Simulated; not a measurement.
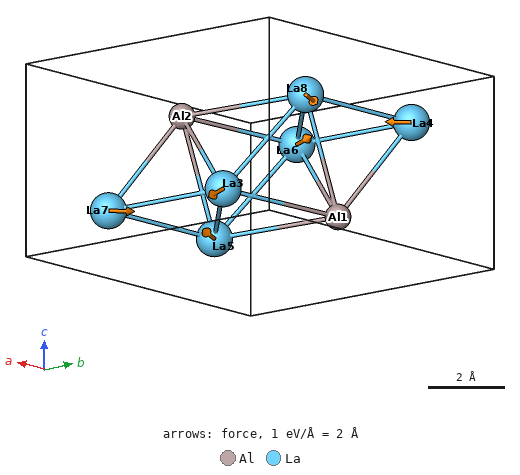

Starting geometry of solid La₃Al (a generated structure, set up in P6_3/mmc) with the computed forces as orange arrows. Style: ball-and-stick. Shown: the cell of the calculation, from a free direction.

The start is a swapped structure.

Level of theory: DFT, PAW plane waves, PBEsol.

Input
```yaml
crystal:
  lattice:
    - [7.165217, 0.0, 0.0]
    - [-3.582609, 6.205263, 0.0]
    - [0.0, 0.0, 5.545591]
  atoms:
    - { symbol: Al, position: [0.3333, 0.6667, 0.25] }
    - { symbol: Al, position: [0.6666, 0.3333, 0.75] }
    - { symbol: La, position: [0.8238, 0.6476, 0.25] }
    - { symbol: La, position: [0.1762, 0.8238, 0.75] }
    - { symbol: La, position: [0.3524, 0.1762, 0.25] }
    - { symbol: La, position: [0.1762, 0.3524, 0.75] }
    - { symbol: La, position: [0.8238, 0.1762, 0.25] }
    - { symbol: La, position: [0.6476, 0.8238, 0.75] }
  symmetry: { tolerance: 0.0003 }
kpoints:
  mp_grid: { grid: [6, 6, 6], shift: [0, 0, 0] }
magnetization:
  spin_polarized: false
scf:
  occupations: { method: fermi_dirac, width: 0.0357 }
  lower_state_search: "off"
hamiltonian:
  pseudopotentials: { kind: paw }
  xc: pbesol
basis:
  ecutwfc: 420
  fft_grid_basis: typed
relax:
  max_steps: 40
  cell: { p_target: 0.0 }
output:
  forces: true
  stress: true
  eigenvalues: true
  bader: true
  populations: true
  elf: true
  write_potential: true
  volumetric_format: npy
  dos:
    e_range: [-12, 8]
    de: 0.05
    projected: { site_lists: { Al: [Al], La: [La] } }
checkpoint:
  read: saved_state
```

Command:
```bash
dft run input.yaml --threads 2 --pin off --max-ram 3584MiB --backend cpu --events-out ev --progress --plain --runs-dir out
```

Is this structure relaxed? If not, where do the atoms go?

It isn't relaxed: the largest force vector, on La atoms, is 0.36 eV/Å. The atoms end up moving mostly along the starting forces (cosine between the two patterns 1.00). The largest moves relative to the cell, 0.060 Å, are those of La3, La4, La5, La6, La7 and La8. La5 goes along [2 1 0]. Al stays in place. Cell: a = b 7.165 → 7.076 Å (−1.2 %), c 5.546 → 5.375 Å (−3.1 %). Volume −5.5 %. Among the contacts that change: La3–La5 3.378 → 3.232 Å, Al1–La4 3.390 → 3.272 Å, La3–La4 3.531 → 3.485 Å, Al1–La3 3.585 → 3.542 Å. The space group stays P6_3/mmc (No. 194). The energy falls by 22.7 meV per atom in 3 accepted moves (4 points after the start). The largest force component goes from 0.36 to 0.00074 eV/Å. The pressure goes from −2.34 to −0.01 GPa. The SCF was repeated once at an unchanged geometry on a basis and grid sized afresh for the cell, which shifted the energy by 0.1 meV per atom at most.

Timing: the run behind this (8 atoms in its input) took 1.7 min of wall time on 2 threads of Arm Neoverse V1. The host was shared, so the time is rough. The program was a development build.
